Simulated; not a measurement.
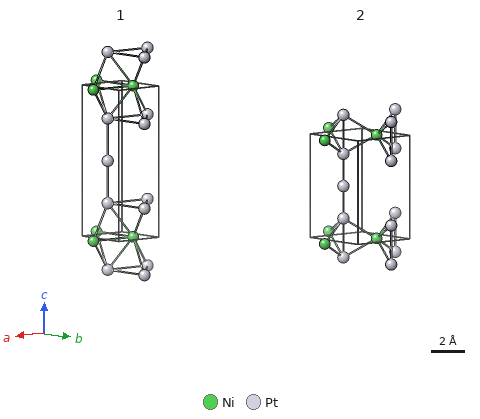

Two geometries of crystalline NiPt3 (a generated structure, set up in P-6m2) (coarse preliminary run), drawn at one scale. One is the start of a relaxation, the other its converged end. A ball-and-stick model of the cell of the calculation, seen from a free direction.

Computed with DFT PBE, scalar-relativistic, plane waves, PAW. Set-up: plane-wave cutoff 420 eV; k-point mesh 6 × 6 × 4; occupations gaussian; smearing width 0.1 eV; collinear spin; cell and atoms relaxed; force threshold 0.04 eV/Å; at most 70 steps.

> Which geometry has the lower energy?

Structure 1 is the relaxed one. The largest moves relative to the cell, 0.30 Å, are those of Pt atoms. Ni stays in place. Cell: a = b 3.538 → 2.714 Å (−23.3 %), c 6.508 → 9.506 Å (+46.1 %). Volume −14.1 %. Near-neighbour distances that change, for instance: Pt–Pt 2.449 → 4.183 Å, Pt–Pt 3.538 → 2.714 Å, Ni–Ni 3.538 → 2.714 Å, Pt–Pt 2.029 → 2.661 Å. Near contacts open: Pt–Pt (2.45 → 4.18 Å). Among the angles between lasting bonds that change: Pt–Ni–Pt 61.9° → 106.3°, Ni–Pt–Ni 95.9° → 62.6°, Pt–Ni–Pt 95.9° → 62.6°. The space group stays P-6m2 (No. 187). The energy falls by 2222 meV per atom in 14 accepted moves (17 points after the start). The largest force component goes from 9.9 to 0.0012 eV/Å. The pressure goes from 58.05 to 0.07 GPa. The line search rejected the trial step at point 9 of the run, counted from 0. The SCF was repeated twice at an unchanged geometry on a basis and grid sized afresh for the cell, which shifted the energy by 186 meV per atom at most. The program noted that the starting moments weren't kept. The run may lie on a higher electronic state than the lowest, so the end point isn't shown to be the ground-state structure. Cost: 54 s on 4 threads of Intel(R) Xeon(R) 6975P-C (Granite Rapids), with other jobs on the host, peak memory 0.49 GiB.
